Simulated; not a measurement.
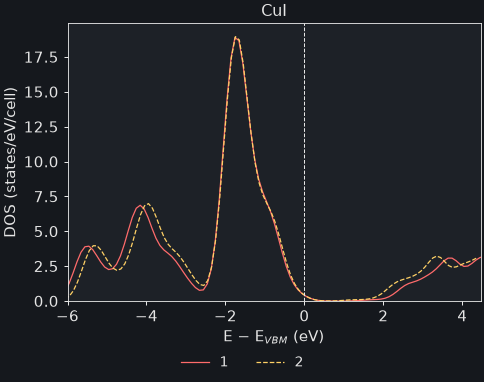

Total densities of states of CuI, space group P6_3/mmc, 4 atoms in the cell, relaxed with r2SCAN, then under −5.38 % uniaxial z strain (a = 4.376 Å, c = 6.864 Å (hexagonal axes)), by two methods on the same cell. The DOS curves are built from the levels of the k mesh with Gaussians 0.55 eV wide, which also blur the band edges; ripples of that width can come from the mesh. Each is counted from its own valence-band top.

Which curve is which? The methods: r2SCAN, PBE.

1 is r2SCAN; 2 is PBE. r2SCAN gives a gap of 1.48 eV and PBE gives a gap of 1.09 eV.

Settings. r2SCAN: built-in PAW set, no spin polarisation, no spin-orbit coupling, 6×6×4 k mesh, 500 eV cutoff, fixed occupations. PBE: built-in PAW set, no spin polarisation, no spin-orbit coupling, 6×6×4 k mesh, 420 eV cutoff, Fermi-Dirac smearing of 0.02 eV.

Gaps are the smallest over all k points computed. Spin-orbit coupling is left out, which matters for I. LDA, GGA and most meta-GGA functionals understate gaps. The usual form of CuI is zincblende. r2SCAN: the PAW data sets were made with another functional.

Wall times with 4 atoms in the input: PBE single point, 14 s; r2SCAN single point, 28 s. They ran on 4 threads (processor not recorded). Launch command: `dft run input.yaml --threads 4 --pin off --max-ram 3686MiB --backend cpu --events-out ev --progress --plain --runs-dir out`. Each time covers all that its run computed. The program was a development build.
